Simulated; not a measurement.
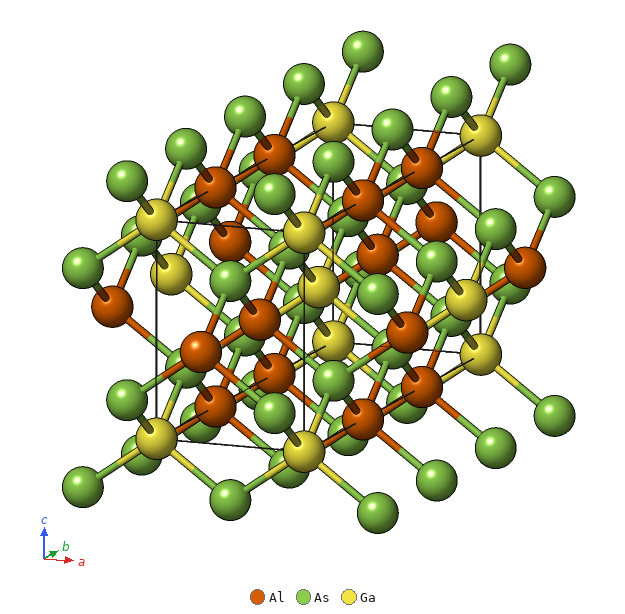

A ball-and-stick picture of a crystal structure, seen slightly off an axis. The wireframe shows the conventional unit cell. The bonded neighbours beyond the faces are included.

Al$_{2}$GaAs$_{3}$, space group Imm2 (No. 44), a = 4.014 Å, b = 12.040 Å, c = 5.673 Å, α = 90.00°, β = 90.00°, γ = 90.00°. The initial geometry was a structure type filled with these elements by a generator (whether the compound takes this form wasn't checked). Earlier steps of the study, as a rule a relaxation of our own, may have changed the cell and positions, so they can lie some per cent off the listed ones. The program was used for an electronic-structure calculation on it.

This one geometry was computed with an electronic-structure code (DFT, plane waves, PAW) at five levels of theory: PBE0, PBE, PBE with spin-orbit coupling, r2SCAN and HSE06. It was relaxed beforehand with r2SCAN.

**Which level gives the highest pressure at this volume, and what does that say about its equilibrium volume?**

Highest: PBE (2.2 GPa) and PBE with spin-orbit coupling (2.2 GPa), which points to the largest equilibrium volume. Lowest, with the smallest volume: PBE0 (0.2 GPa), r2SCAN (0.0 GPa) and HSE06 (0.4 GPa). Levels within 0.5 GPa of each other can't be told apart.

**How does the band gap change with the level of theory?**

PBE with spin-orbit coupling: a gap of 1.34 eV, direct; PBE: a gap of 1.44 eV, direct; r2SCAN: a gap of 1.80 eV, indirect; HSE06: a gap of 2.08 eV, indirect; PBE0: a gap of 2.72 eV, indirect.

**Collect the results in a table.**

| level | cutoff (eV) | k-mesh of the run's cell | gap (eV) | pressure (GPa) |
| --- | --- | --- | --- | --- |
| PBE0 | 420 | 4×4×4 | 2.72 | 0.2 |
| PBE | 420 | 8×8×8 | 1.44 | 2.2 |
| PBE with spin-orbit coupling | 420 | 8×8×8 | 1.34 | 2.2 |
| r2SCAN | 500 | 8×8×8 | 1.80 | 0.0 |
| HSE06 | 420 | 4×4×4 | 2.08 | 0.4 |

Gaps are taken on the k-mesh, the band path or extra points of each run.

Cost: 5 timed runs behind this (inputs of 6 atoms) needed 24 s to 3.2 min of wall time each (median 2.1 min), on 4 threads of Arm Neoverse V1. For example: PBE band structure, 24 s; r2SCAN single point, 30 s; HSE06 single point, 3 min; PBE0 single point, 3.2 min. Launch command: `dft run input.yaml --threads 4 --pin off --max-ram 6451MiB --backend cpu --events-out ev --progress --plain --runs-dir out`. This isn't a like-for-like benchmark. The hosts were shared, and the program was a development build.
